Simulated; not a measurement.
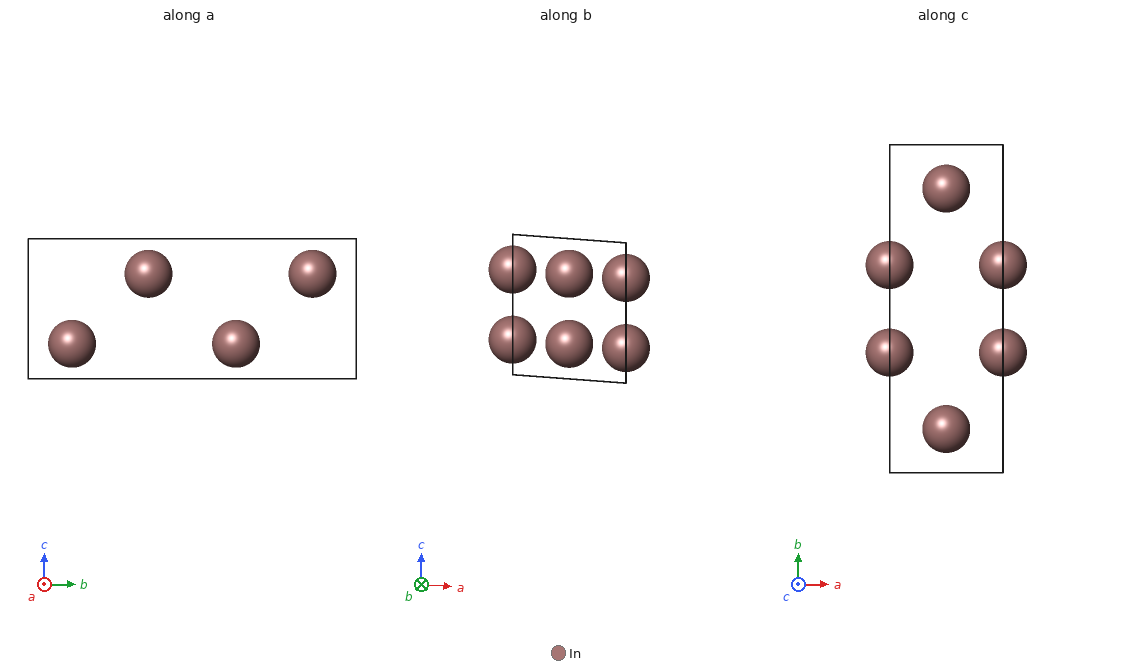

The structure above is drawn in spheres-only style and viewed along the a axis, along the b axis and along the c axis. The frame is the conventional unit cell; atoms at its boundary are shown with their periodic copies.

Lattice parameters: a = 3.1306 Å, b = 9.0287 Å, c = 3.8613 Å, α = 90.000°, β = 94.258°, γ = 90.000°.

Q: Turn the picture into a CIF with its space group and independent sites, with free fractional coordinates to two decimals.

A:
```cif
data_structure
_symmetry_space_group_name_H-M 'C 2/c'
_symmetry_Int_Tables_number 15
_cell_length_a 3.1306
_cell_length_b 9.0287
_cell_length_c 3.8613
_cell_angle_alpha 90.000
_cell_angle_beta 94.258
_cell_angle_gamma 90.000
_cell_volume 108.84
loop_
_atom_site_label
_atom_site_type_symbol
_atom_site_symmetry_multiplicity
_atom_site_Wyckoff_symbol
_atom_site_fract_x
_atom_site_fract_y
_atom_site_fract_z
_atom_site_occupancy
In1 In 4 e 0.50 0.87 0.75 1
```

The structure was taken from a structure type filled with this element by a generator (whether the element takes this form wasn't checked). Earlier steps of the study may have refined or changed the cell and positions. The program was used for an electronic-structure calculation on it.

The run behind this (2 atoms in its input) needed 17 s of wall time on 2 threads (processor not recorded). The program was a development build.
